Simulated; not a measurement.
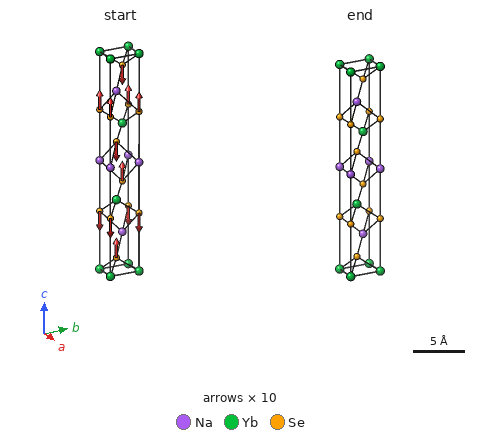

The structure of crystalline NaYbSe2 (built on the NaFeO2 type) (coarse preliminary run) before (left) and after (right) a relaxation, at one scale. The red arrows give the displacements (the part carried along by the change of the cell is left out), magnified 10 times.

A ball-and-stick model of the conventional cell (3 times the calculation's cell), seen slightly off an axis. Lengths and directions refer to the drawn axes.

These are results of an electronic-structure code, DFT PBE+U, scalar-relativistic, plane waves, PAW, not measurements. (plane-wave cutoff 420 eV; k-point mesh 6 × 6 × 6; occupations gaussian; smearing width 0.05 eV; U Yb 6.0 eV; collinear spin; cell relaxed at fixed volume; force threshold 0.04 eV/Å; at most 40 steps)

What changed between the two?

Answer. The energy falls by 92.4 meV per atom in 3 accepted moves (4 points after the start). The largest force component goes from 1.6 to 0.016 eV/Å. The pressure goes from 5.64 to 1.30 GPa. At 1 point the geometry stayed and the basis and grid were re-selected for the new cell (energy shift of less than 0.05 meV per atom at most each time). The largest moves relative to the cell, 0.20 Å, are those of Se atoms. Yb and Na stay in place. The drawn cell changes at constant volume: a = b 3.988 → 4.111 Å (+3.1 %), c 21.715 → 20.434 Å (−5.9 %). Some distances before and after: Na–Se 3.165 → 3.003 Å, Se–Yb 2.719 → 2.843 Å. Bond angles that change, for instance: Na–Se–Na 78.1° → 86.4°, Se–Na–Se 78.1° → 86.4°, Se–Na–Se 101.9° → 93.6°. The space group stays R-3m (No. 166). Cost: 58 s on 4 threads of Intel(R) Xeon(R) Platinum 8259CL CPU @ 2.50GHz (Skylake/Cascade Lake) (shared host), peak memory 0.76 GiB.
